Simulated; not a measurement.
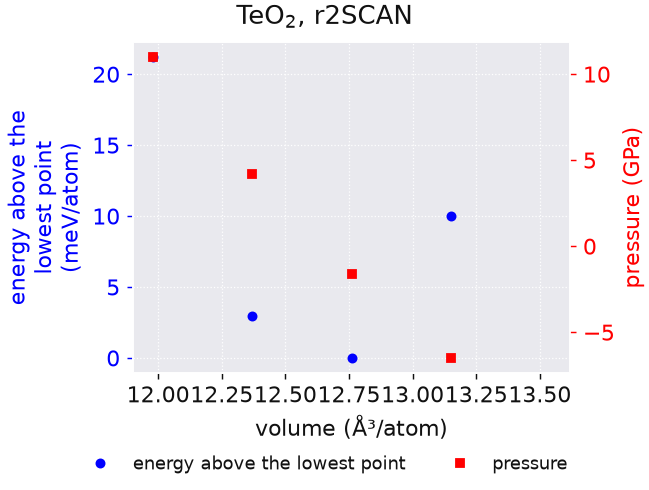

The picture above shows the energy above the lowest point and pressure against volume for TeO₂, space group Fm-3m (No. 225) (one of a set of cubic test structures, which need not be the stable phase).

How it was computed, with a development build: equation of state of a cubic crystal from periodic Kohn-Sham density functional theory without spin, third-order Birch-Murnaghan fit to the free energies; pressure corrected for the finite basis. Level: r2SCAN.

- structure type: fluorite
- atoms in cell: 3
- space group number: 225
- lattice centring: face-centred primitive
- k mesh: 11×11×11
- occupation method: Fermi–Dirac
- occupation width: 0.1 eV
- wave cutoff: 500 eV
- datasets: soft-1 PAW
- density tolerance: 1e−07 eV
- bands: 18
- density cutoff ratio: 4
- search for lower states: default

The point at volume 13.54 Å³/atom is left out of the plot. What does the calculation give there?

| volume (Å³/atom) | energy above the lowest point (meV/atom) | pressure (GPa) |
| --- | --- | --- |
| 13.54 | 31.1 | −10.6 |

Caveats: cubic model structure, not the ambient form.
